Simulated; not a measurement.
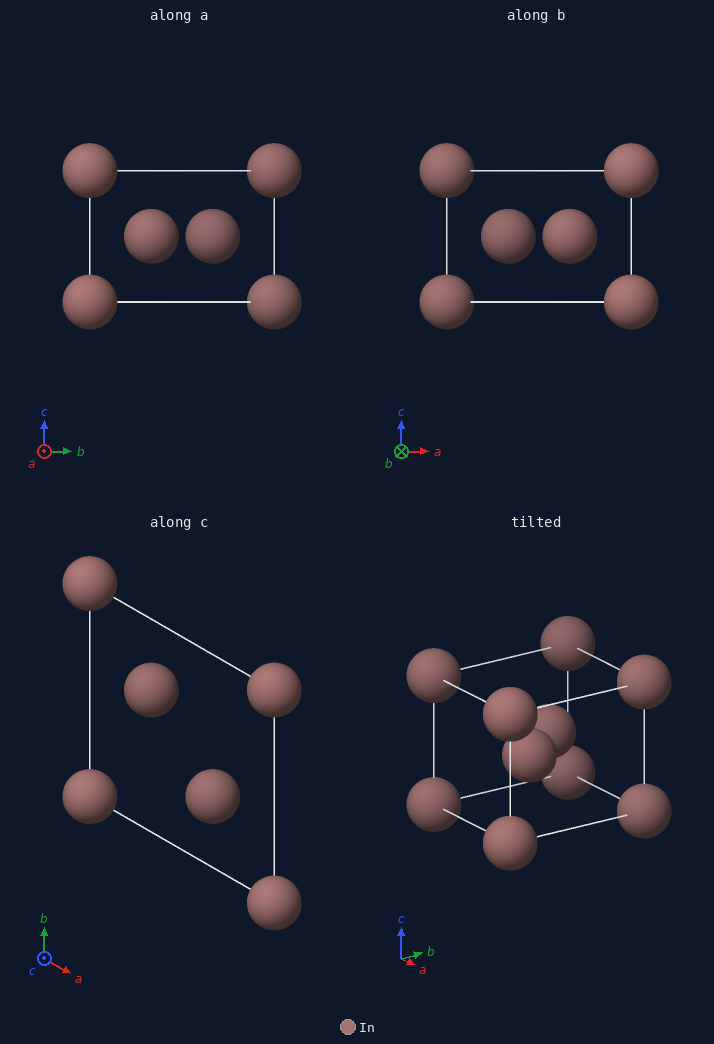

The figure gives a spheres-only picture of the atoms, viewed along the a axis, along the b axis, along the c axis and slightly off an axis. Atoms at the boundary of the conventional unit cell (the box) are drawn once for each face, edge or corner they touch.

Lattice parameters: a = 5.1163 Å, b = 5.1163 Å, c = 3.1579 Å, α = 90.000°, β = 90.000°, γ = 120.000°.

From the views, write a CIF in P1 with every atom of the cell.

Answer.
```cif
data_structure
_symmetry_space_group_name_H-M 'P 1'
_symmetry_Int_Tables_number 1
_cell_length_a 5.1163
_cell_length_b 5.1163
_cell_length_c 3.1579
_cell_angle_alpha 90.000
_cell_angle_beta 90.000
_cell_angle_gamma 120.000
_cell_volume 71.59
loop_
_atom_site_label
_atom_site_type_symbol
_atom_site_fract_x
_atom_site_fract_y
_atom_site_fract_z
_atom_site_occupancy
In1 In 0.0000 0.0000 0.0000 1
In2 In 0.3333 0.6667 0.5000 1
In3 In 0.6667 0.3333 0.5000 1
```

Origin of the cell: a structure type filled with this element by a generator (whether the element takes this form wasn't checked). Earlier steps of the study may have refined or changed the cell and positions. The program was used for an electronic-structure calculation on it.

At this level of theory the cell isn't at rest (compressed, at 5 GPa), so its distances can differ from those at equilibrium, the more so the softer the solid.

Cost: the PBEsol equation of state behind this (3 atoms in its input) took 3.4 s on 2 threads (processor not recorded). The program was a development build.
